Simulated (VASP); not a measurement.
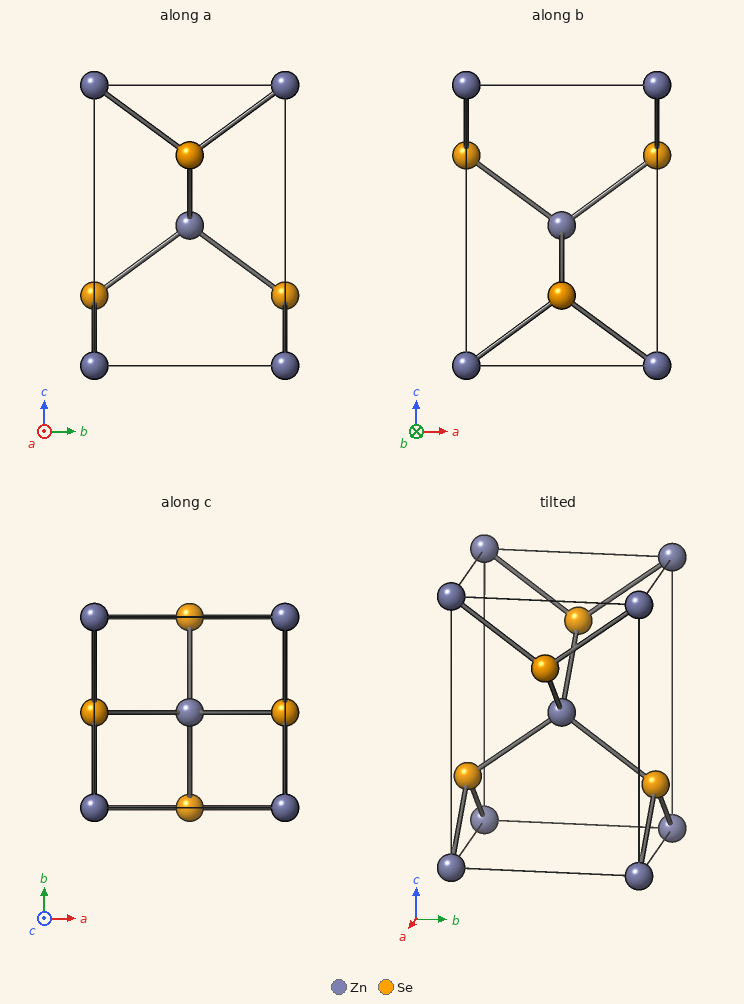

The image is a ball-and-stick drawing of a crystal, viewed along the a axis, along the b axis, along the c axis and slightly off an axis. Thin lines show the conventional unit cell, with boundary atoms drawn in all their periodic places.

Lattice parameters: a = 4.0056 Å, b = 4.0056 Å, c = 5.8914 Å, α = 90.000°, β = 90.000°, γ = 90.000°.

> Express the structure as a CIF in P1 with every atom of the cell.

```cif
data_structure
_symmetry_space_group_name_H-M 'P 1'
_symmetry_Int_Tables_number 1
_cell_length_a 4.0056
_cell_length_b 4.0056
_cell_length_c 5.8914
_cell_angle_alpha 90.000
_cell_angle_beta 90.000
_cell_angle_gamma 90.000
_cell_volume 94.53
loop_
_atom_site_label
_atom_site_type_symbol
_atom_site_fract_x
_atom_site_fract_y
_atom_site_fract_z
_atom_site_occupancy
Zn1 Zn 0.0000 0.0000 0.0000 1
Se1 Se 0.5000 0.0000 0.2500 1
Zn2 Zn 0.5000 0.5000 0.5000 1
Se2 Se 0.0000 0.5000 0.7500 1
```

The model was built from a structure type filled with these elements by a generator (whether the compound takes this form wasn't checked). The cell was then strained or its atoms displaced on purpose. A calculation with VASP used it as input.

Timing: the PBE single point behind this (2 atoms in its input) took 40 s of wall time on one MPI rank of Intel Xeon Platinum 8488C. Command: `mpirun -np 1 vasp_std`. The host was shared, so the time is rough.
